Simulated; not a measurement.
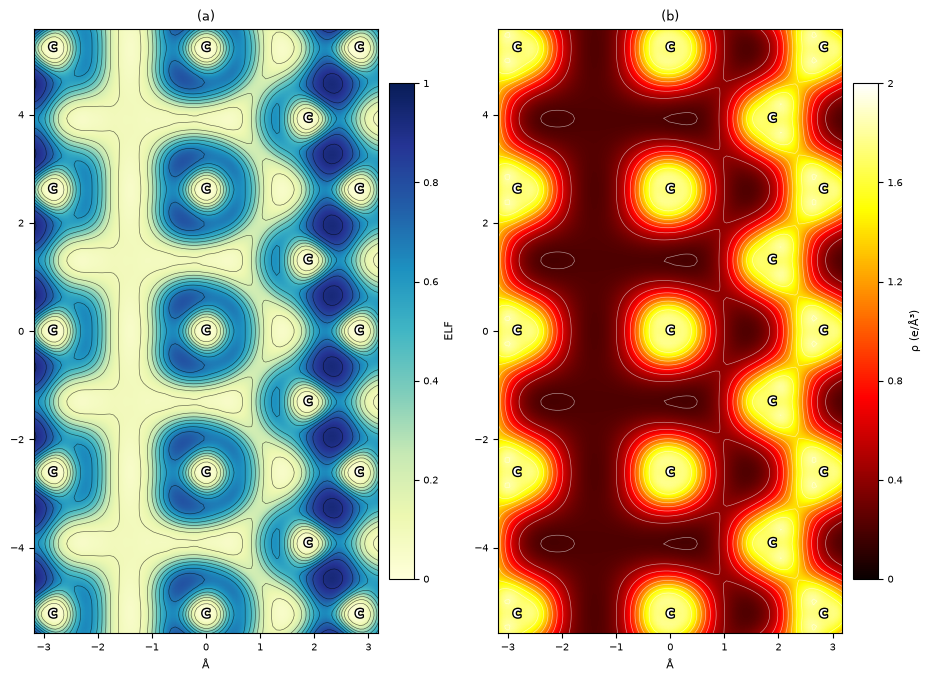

*C. (a) ELF; (b) valence pseudo-density on the (11̄0) plane of the conventional cell.*

Space group Ccce; a structure generated by program, which may or may not match a known phase.

These are results of DFT PBE, scalar-relativistic, plane waves, PAW, not measurements.

Core electrons are frozen (PAW), and the valence fields are smoothed inside the atomic spheres.

### Interpret the plot.

- The plane passes through C nuclei.
- C–C (1.61 Å): the density is about 1.4 e/Å³ at the midpoint; the ELF peaks at about 0.95 between the atoms (a shared electron pair).
- Between the atoms the lowest density in this plane is 0.18 e/Å³.

The PBE cell relaxation behind this (6 atoms in its input) took 24 s (wall time) on one thread of Arm Neoverse V2, with a peak memory of 0.35 GiB. The host was shared with other jobs. The program was a development build.
